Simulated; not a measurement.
Geometry relaxation of BAs (part 1 of 3)

BAs (12 atoms in the cell), computed with DFT PBE, scalar-relativistic, plane waves, PAW, no spin polarisation.

It belongs to a series of runs on one base structure; here: (3,3) tube.

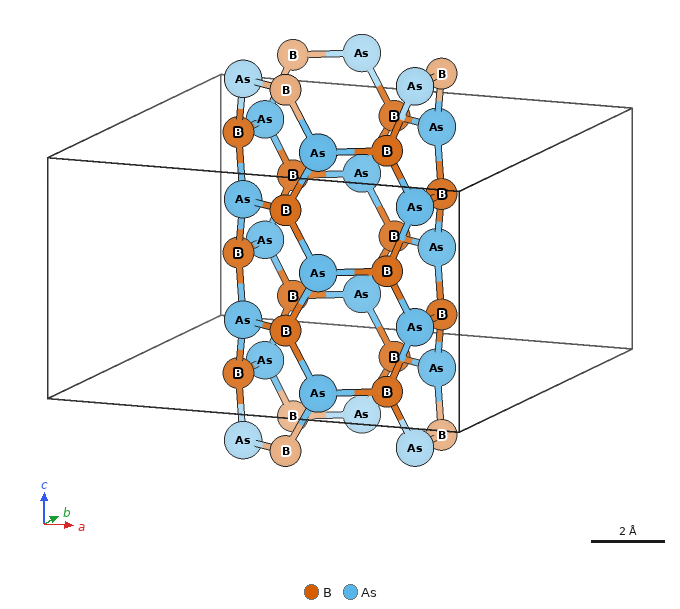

*The structure as given in the input (ball-and-stick view of the 2 repeat of the cell, with the vacuum cut short, seen slightly off an axis; neighbours outside the cell are drawn fainter). An atom can appear more than once, as a periodic image.*

Key numbers:

| quantity | value |
| --- | --- |
| outcome | converged |
| electrons treated | 108 |
| free energy | −30066.7572 eV |
| Fermi energy | −0.695 eV |
| gap on the k-point mesh | 1.60 eV |
| final volume | 664.42 Å³ |
| largest force (length of the vector) at the end | 0.002 eV/Å |
| hardware | 4 threads of Intel Xeon (Granite Rapids), 32 GiB of memory available, shared host |
| wall time | 36 s (CPU time 2.2 min) |
| peak memory | 1.6 GiB |

Remarks:

The program warns: the exchange-correlation potential is rough where the density is thin.

The input:
```yaml
crystal:
  lattice:
    - [13.8, 0.0, 0.0]
    - [0.0, 14.3, 0.0]
    - [0.0, 0.0, 3.3841621081]
  atoms:
    - { symbol: B, position: [0.6905723556, 0.5669373969, 0.5] }
    - { symbol: B, position: [0.5352163479, 0.6927385528, 1.0] }
    - { symbol: B, position: [0.3446439923, 0.6258011559, 0.5] }
    - { symbol: B, position: [0.3094276444, 0.4330626031, 0.0] }
    - { symbol: B, position: [0.4647836521, 0.3072614472, 0.5] }
    - { symbol: B, position: [0.6553560077, 0.3741988441, 1.0] }
    - { symbol: As, position: [0.6553560077, 0.6258011559, 0.0] }
    - { symbol: As, position: [0.4647836521, 0.6927385528, 0.5] }
    - { symbol: As, position: [0.3094276444, 0.5669373969, 0.0] }
    - { symbol: As, position: [0.3446439923, 0.3741988441, 0.5] }
    - { symbol: As, position: [0.5352163479, 0.3072614472, 0.0] }
    - { symbol: As, position: [0.6905723556, 0.4330626031, 0.5] }
basis:
  ecutwfc: 420
kpoints:
  mp_grid: { grid: [1, 1, 14] }
hamiltonian:
  xc: pbe
scf:
  occupations: { method: gaussian, width: 0.05 }
output:
  forces: true
  stress: true
  eigenvalues: true
  populations: true
  write_density: true
  write_potential: true
  elf: true
  volumetric_format: npy
relax:
  adjacent_minimum: "off"
  f_tol: 0.02
  max_steps: 45
  cell: { fix: [a, b, alpha, beta, gamma], stress_tol: 0.03 }
```

Launch command:
```bash
dft run input.yaml --threads 4 --pin off --max-ram 11264MiB --backend cpu --events-out ev --progress --plain --runs-dir out
```

What the program printed:
```
Engine: dft, x86_64-unknown-linux-gnu
Pseudopotentials: kind: paw
Pseudopotential: B, paw, valence charge 3, recommended cutoff 420 eV (normal), B.paw
Pseudopotential: As, paw, valence charge 15, recommended cutoff 420 eV (normal), As.paw
Functional definition: PBE
  parameter kappa = 0.804
  parameter beta = 0.06672455060314922
  exchange = pbe_x(kappa = kappa, mu = beta*pi^2/3)
  correlation = pbe_c(beta = beta)
Crystal: 12 atoms, lattice volume = 667.831 Å³
Basis set: ecut = 420 eV, 13091 PW (Γ), exchange–correlation on 192×192×48 points (8 copies of the dense FFT grid, shifted against one another)
Bands: 66, of which v1, the nominal top of the filled ones, is band 54 counted from 1 (53 counted from 0)
Symmetry: 4 space group operations
Space group: P21/m (ITA 11), of the structure as read, at distance tolerance 8.7e-5 Å
k-points: 8 of 14
Non-local potential: B, projectors of the file, l = 0: 2, l = 1: 2, l = 2: 1
Non-local potential: As, projectors of the file, l = 0: 2, l = 1: 2, l = 2: 3, l = 3: 1
PAW form: soft (Blöchl's): semilocal exchange-correlation on the pseudo side does not see the compensation charge
PAW one-centre angular grid: B, 110 points (default); XC on 64 Gauss nodes
PAW one-centre angular grid: As, 590 points (default); XC on 64 Gauss nodes
Initial density: superposition of atomic densities (neutral atoms: chi_scale 0, normalization atom), corrected by the library's trained network
Initial wavefunctions: pseudopotential atomic-orbital guess
Functional: x = pbe(κ = 0.804, μ = 0.2195149727645171), c = pbe(β = 0.06672455060314922)
SCF iter   1: F=—  HF=-30065.042863 eV  |F-HF|=—  |Δ(HF+E_count)|=         —  Δρ=2.87e-3  dr2=1.17e-1  ethr=1.77e-3  ⟨swp⟩=8.5  Hψ=2182  notcnv=0  defer=6
preconditioner: auto → Resta (q_TF=auto, 2.014 Å⁻¹)  ε∞=2.2  [insulator: Δε(μ)=0.658 eV  Ē_g=9.245 eV  σ=0.050 eV  W_gap=1.00  n_scr=82 (ndim 8)  ℏωp=10.0 eV  f_vac=0.651  D(μ)=0.00/eV (n_scr^D=0)  ε∞_Penn≈2.2  vacuum switching on, ρ_ref=6.2e-3 e/Å³]
SCF iter   2: F=—  HF=-30065.028293 eV  |F-HF|=—  |Δ(HF+E_count)|=   1.46e-2  Δρ=1.42e-3  dr2=1.48e-2  ethr=1.08e-4  ⟨swp⟩=2.8  Hψ=807  notcnv=0  defer=48
SCF iter   3: F=—  HF=-30065.029263 eV  |F-HF|=—  |Δ(HF+E_count)|=   9.70e-4  Δρ=5.73e-4  dr2=3.48e-3  ethr=1.37e-5  ⟨swp⟩=2.8  Hψ=852  notcnv=0  defer=48
SCF iter   4: F=—  HF=-30065.029522 eV  |F-HF|=—  |Δ(HF+E_count)|=   2.59e-4  Δρ=1.41e-4  dr2=3.29e-4  ethr=3.22e-6  ⟨swp⟩=2.6  Hψ=818  notcnv=0  defer=48
SCF iter   5: F=—  HF=-30065.029545 eV  |F-HF|=—  |Δ(HF+E_count)|=   2.35e-5  Δρ=7.39e-5  dr2=9.45e-5  ethr=3.05e-7  ⟨swp⟩=2.0  Hψ=624  notcnv=0  defer=48
SCF iter   6: F=—  HF=-30065.029664 eV  |F-HF|=—  |Δ(HF+E_count)|=   1.19e-4  Δρ=3.33e-5  dr2=8.12e-6  ethr=8.75e-8  ⟨swp⟩=2.0  Hψ=595  notcnv=0  defer=48
SCF iter   7: F=—  HF=-30065.029669 eV  |F-HF|=—  |Δ(HF+E_count)|=   5.40e-6  Δρ=1.09e-5  dr2=1.05e-6  ethr=7.52e-9  ⟨swp⟩=2.0  Hψ=675  notcnv=0  defer=48
SCF iter   8: F=—  HF=-30065.029670 eV  |F-HF|=—  |Δ(HF+E_count)|=   7.73e-7  Δρ=4.24e-6  dr2=4.87e-7  ethr=9.75e-10  ⟨swp⟩=2.0  Hψ=636  notcnv=0  defer=48
SCF iter   9: F=-30065.029670 eV  HF=-30065.029670 eV  |F-HF|=1.18e-8  |Δ(HF+E_count)|=   2.53e-8  Δρ=1.55e-6  dr2=1.45e-8  ethr=9.26e-11  ⟨swp⟩=18.0  Hψ=4016  notcnv=0
SCF 1 converged in 9 iterations: F = -30065.029670 eV  dr2 = 1.45e-8
  greatest PAW one-centre occupation: 0.999 electrons in one spin orbital (limit 2), on the As atom at site 9 (counted from 0), in its partial waves of l = 2
relax step   1: F+E_penalty+E_count = -30065.02966978 eV  Δ(F+E_penalty+E_count) = +0.000e0 eV  max|allowed force component| = 1.231e0 eV/Å  Δτ_max = 0.0000 Å  P = +1.470 GPa  Ω = 667.831 Å³  fix = [a, b, alpha, beta, gamma]  reactions: a +1.810, b +1.815 GPa; gamma -0.001 GPa/rad  (9 SCF iters, dr2 threshold 1.00e-7 eV, accepted)
Crystal: 12 atoms, lattice volume = 660.695 Å³
Basis set: ecut = 420 eV, 12967 PW (Γ), exchange–correlation on 192×192×48 points (8 copies of the dense FFT grid, shifted against one another)
Initial density: handed on by an earlier stage of this run
Initial wavefunctions: those handed on with the density
iter 1 solved again at ethr=4.28e-4 eV; its pass at ethr=3.10e-3 eV (dr2=4.62e-1 eV) is discarded
SCF iter   1: F=—  HF=-30066.063780 eV  |F-HF|=—  |Δ(HF+E_count)|=         —  Δρ=6.98e-3  dr2=4.65e-1  ethr=4.28e-4  ⟨swp⟩=2.2  Hψ=2726  notcnv=0
preconditioner: auto → Resta (q_TF=auto, 2.017 Å⁻¹)  ε∞=2.2  [insulator: Δε(μ)=1.005 eV  Ē_g=9.104 eV  σ=0.050 eV  W_gap=1.00  n_scr=82 (ndim 8)  ℏωp=10.0 eV  f_vac=0.631  D(μ)=0.00/eV (n_scr^D=0)  ε∞_Penn≈2.2  vacuum switching on, ρ_ref=6.0e-3 e/Å³]
SCF iter   2: F=—  HF=-30065.972313 eV  |F-HF|=—  |Δ(HF+E_count)|=   9.15e-2  Δρ=2.21e-3  dr2=3.57e-2  ethr=4.28e-4  ⟨swp⟩=3.5  Hψ=880  notcnv=0
SCF iter   3: F=—  HF=-30065.969151 eV  |F-HF|=—  |Δ(HF+E_count)|=   3.16e-3  Δρ=1.30e-3  dr2=7.73e-3  ethr=3.31e-5  ⟨swp⟩=2.8  Hψ=891  notcnv=0  defer=1
SCF iter   4: F=—  HF=-30065.970523 eV  |F-HF|=—  |Δ(HF+E_count)|=   1.37e-3  Δρ=5.60e-4  dr2=1.74e-3  ethr=7.16e-6  ⟨swp⟩=2.1  Hψ=954  notcnv=0  defer=1
SCF iter   5: F=—  HF=-30065.970433 eV  |F-HF|=—  |Δ(HF+E_count)|=   8.97e-5  Δρ=1.32e-4  dr2=1.44e-4  ethr=1.61e-6  ⟨swp⟩=2.0  Hψ=954  notcnv=0  defer=1
SCF iter   6: F=—  HF=-30065.970563 eV  |F-HF|=—  |Δ(HF+E_count)|=   1.30e-4  Δρ=3.23e-5  dr2=2.73e-5  ethr=1.33e-7  ⟨swp⟩=2.2  Hψ=713  notcnv=0  defer=1
SCF iter   7: F=—  HF=-30065.970562 eV  |F-HF|=—  |Δ(HF+E_count)|=   7.48e-7  Δρ=1.43e-5  dr2=2.35e-6  ethr=2.53e-8  ⟨swp⟩=2.0  Hψ=618  notcnv=0  defer=1
iter 8 did not close the SCF: its close was put off until two iterations running show no level that it waits for move by more than its bar (scf_convergence_deferred on its scf_iter line)
SCF iter   8: F=-30065.970563 eV  HF=-30065.970563 eV  |F-HF|=1.46e-7  |Δ(HF+E_count)|=   7.95e-7  Δρ=4.56e-6  dr2=1.64e-7  ethr=1.11e-9  ⟨swp⟩=15.1  Hψ=4147  notcnv=0
iter 9 did not close the SCF: its close was put off until two iterations running show no level that it waits for move by more than its bar (scf_convergence_deferred on its scf_iter line)
SCF iter   9: F=-30065.970563 eV  HF=-30065.970563 eV  |F-HF|=1.12e-7  |Δ(HF+E_count)|=   2.12e-7  Δρ=2.02e-6  dr2=1.37e-7  ethr=1.52e-10  ⟨swp⟩=7.0  Hψ=3259  notcnv=0
SCF iter  10: F=-30065.970563 eV  HF=-30065.970563 eV  |F-HF|=1.86e-9  |Δ(HF+E_count)|=   1.43e-8  Δρ=8.44e-7  dr2=4.59e-9  ethr=1.27e-10  ⟨swp⟩=7.0  Hψ=3229  notcnv=0
SCF 2 converged in 10 iterations: F = -30065.970563 eV  dr2 = 4.59e-9
  greatest PAW one-centre occupation: 0.999 electrons in one spin orbital (limit 2), on the As atom at site 10 (counted from 0), in its partial waves of l = 2
relax step   2: F+E_penalty+E_count = -30065.97056340 eV  Δ(F+E_penalty+E_count) = -9.409e-1 eV  max|allowed force component| = 7.924e-1 eV/Å  Δτ_max = 0.1755 Å  P = +0.501 GPa  Ω = 660.695 Å³  energy of the carried Pulay correction = +1.153e-3 eV  fix = [a, b, alpha, beta, gamma]  reactions: a +0.268, b +0.276 GPa; gamma -0.002 GPa/rad  (10 SCF iters, dr2 threshold 1.20e-6 eV, accepted)
Crystal: 12 atoms, lattice volume = 662.129 Å³
Basis set: ecut = 420 eV, 12983 PW (Γ), exchange–correlation on 192×192×48 points (8 copies of the dense FFT grid, shifted against one another)
iter 1 solved again at ethr=7.94e-4 eV; its pass at ethr=3.10e-3 eV (dr2=8.57e-1 eV) is discarded
SCF iter   1: F=—  HF=-30066.785309 eV  |F-HF|=—  |Δ(HF+E_count)|=         —  Δρ=9.61e-3  dr2=8.51e-1  ethr=7.94e-4  ⟨swp⟩=1.9  Hψ=2439  notcnv=0
preconditioner: auto → Resta (q_TF=auto, 2.017 Å⁻¹)  ε∞=2.3  [insulator: Δε(μ)=1.715 eV  Ē_g=8.713 eV  σ=0.050 eV  W_gap=1.00  n_scr=82 (ndim 8)  ℏωp=10.0 eV  f_vac=0.618  D(μ)=0.00/eV (n_scr^D=0)  ε∞_Penn≈2.3  vacuum switching on, ρ_ref=5.5e-3 e/Å³]
SCF iter   2: F=—  HF=-30066.648313 eV  |F-HF|=—  |Δ(HF+E_count)|=   1.37e-1  Δρ=3.64e-3  dr2=1.20e-1  ethr=7.88e-4  ⟨swp⟩=3.6  Hψ=871  notcnv=0
SCF iter   3: F=—  HF=-30066.638074 eV  |F-HF|=—  |Δ(HF+E_count)|=   1.02e-2  Δρ=2.15e-3  dr2=2.28e-2  ethr=1.11e-4  ⟨swp⟩=2.9  Hψ=827  notcnv=0  defer=30
SCF iter   4: F=—  HF=-30066.640662 eV  |F-HF|=—  |Δ(HF+E_count)|=   2.59e-3  Δρ=9.67e-4  dr2=5.02e-3  ethr=2.12e-5  ⟨swp⟩=1.9  Hψ=583  notcnv=0  defer=30
SCF iter   5: F=—  HF=-30066.640993 eV  |F-HF|=—  |Δ(HF+E_count)|=   3.32e-4  Δρ=2.24e-4  dr2=3.45e-4  ethr=4.65e-6  ⟨swp⟩=2.9  Hψ=970  notcnv=0  defer=30
SCF iter   6: F=—  HF=-30066.641155 eV  |F-HF|=—  |Δ(HF+E_count)|=   1.61e-4  Δρ=4.16e-5  dr2=1.36e-5  ethr=3.19e-7  ⟨swp⟩=2.0  Hψ=689  notcnv=0  defer=30
SCF iter   7: F=—  HF=-30066.641166 eV  |F-HF|=—  |Δ(HF+E_count)|=   1.19e-5  Δρ=7.89e-6  dr2=1.47e-6  ethr=1.26e-8  ⟨swp⟩=2.0  Hψ=690  notcnv=0  defer=30
SCF iter   8: F=-30066.641166 eV  HF=-30066.641167 eV  |F-HF|=5.23e-7  |Δ(HF+E_count)|=   1.64e-7  Δρ=4.58e-6  dr2=6.47e-7  ethr=1.11e-9  ⟨swp⟩=16.4  Hψ=4505  notcnv=0
SCF 3 converged in 8 iterations: F = -30066.641166 eV  dr2 = 6.47e-7
relax step   3: F+E_penalty+E_count = -30066.64116609 eV  Δ(F+E_penalty+E_count) = -6.706e-1 eV  max|allowed force component| = 5.434e-1 eV/Å  Δτ_max = 0.1977 Å  P = -0.739 GPa  Ω = 662.129 Å³  energy of the carried Pulay correction = +9.201e-4 eV  fix = [a, b, alpha, beta, gamma]  reactions: a -1.043, b -1.036 GPa; gamma -0.002 GPa/rad  (8 SCF iters, dr2 threshold 1.20e-6 eV, accepted)
Crystal: 12 atoms, lattice volume = 664.380 Å³
Basis set: ecut = 420 eV, 13023 PW (Γ), exchange–correlation on 192×192×48 points (8 copies of the dense FFT grid, shifted against one another)
iter 1 solved again at ethr=1.21e-4 eV; its pass at ethr=3.10e-3 eV (dr2=1.31e-1 eV) is discarded
SCF iter   1: F=—  HF=-30066.748028 eV  |F-HF|=—  |Δ(HF+E_count)|=         —  Δρ=4.28e-3  dr2=1.55e-1  ethr=1.21e-4  ⟨swp⟩=2.8  Hψ=2366  notcnv=0
eigensolver tolerance schedule calibrated: the retry pair's looser diagonalisation under-reported the residual by θ = 0.15 (0.11/decade); ethr = c·dr2/N_el runs at the constant in force after the calibration composes with the one it found (an armed cap, an earlier calibration), c = 8.3e-2
preconditioner: auto → Resta (q_TF=auto, 2.016 Å⁻¹)  ε∞=2.3  [insulator: Δε(μ)=1.401 eV  Ē_g=8.856 eV  σ=0.050 eV  W_gap=1.00  n_scr=82 (ndim 8)  ℏωp=10.0 eV  f_vac=0.630  D(μ)=0.00/eV (n_scr^D=0)  ε∞_Penn≈2.3  vacuum switching on, ρ_ref=5.7e-3 e/Å³]
SCF iter   2: F=—  HF=-30066.723887 eV  |F-HF|=—  |Δ(HF+E_count)|=   2.41e-2  Δρ=1.75e-3  dr2=2.18e-2  ethr=1.19e-4  ⟨swp⟩=3.2  Hψ=852  notcnv=0
SCF iter   3: F=—  HF=-30066.721389 eV  |F-HF|=—  |Δ(HF+E_count)|=   2.50e-3  Δρ=1.00e-3  dr2=4.36e-3  ethr=1.68e-5  ⟨swp⟩=2.0  Hψ=693  notcnv=0
SCF iter   4: F=—  HF=-30066.721482 eV  |F-HF|=—  |Δ(HF+E_count)|=   9.36e-5  Δρ=4.44e-4  dr2=9.01e-4  ethr=3.35e-6  ⟨swp⟩=2.1  Hψ=937  notcnv=0
SCF iter   5: F=—  HF=-30066.721525 eV  |F-HF|=—  |Δ(HF+E_count)|=   4.24e-5  Δρ=1.00e-4  dr2=5.94e-5  ethr=6.93e-7  ⟨swp⟩=3.0  Hψ=1032  notcnv=0
SCF iter   6: F=—  HF=-30066.721530 eV  |F-HF|=—  |Δ(HF+E_count)|=   5.37e-6  Δρ=1.41e-5  dr2=2.33e-6  ethr=4.57e-8  ⟨swp⟩=2.0  Hψ=719  notcnv=0
SCF iter   7: F=-30066.721530 eV  HF=-30066.721531 eV  |F-HF|=8.68e-7  |Δ(HF+E_count)|=   9.65e-7  Δρ=6.10e-6  dr2=1.09e-6  ethr=9.23e-10  ⟨swp⟩=14.4  Hψ=4272  notcnv=0
SCF 4 converged in 7 iterations: F = -30066.721530 eV  dr2 = 1.09e-6
relax step   4: F+E_penalty+E_count = -30066.72153034 eV  Δ(F+E_penalty+E_count) = -8.036e-2 eV  max|allowed force component| = 2.650e-1 eV/Å  Δτ_max = 0.0952 Å  P = -0.019 GPa  Ω = 664.380 Å³  energy of the carried Pulay correction = +5.559e-4 eV  fix = [a, b, alpha, beta, gamma]  reactions: a -0.115, b -0.110 GPa; gamma -0.002 GPa/rad  (7 SCF iters, dr2 threshold 1.20e-6 eV, accepted)
Crystal: 12 atoms, lattice volume = 664.974 Å³
Basis set: ecut = 420 eV, 13031 PW (Γ), exchange–correlation on 192×192×48 points (8 copies of the dense FFT grid, shifted against one another)
iter 1 solved again at ethr=8.95e-6 eV; its pass at ethr=3.10e-3 eV (dr2=9.66e-3 eV) is discarded
```
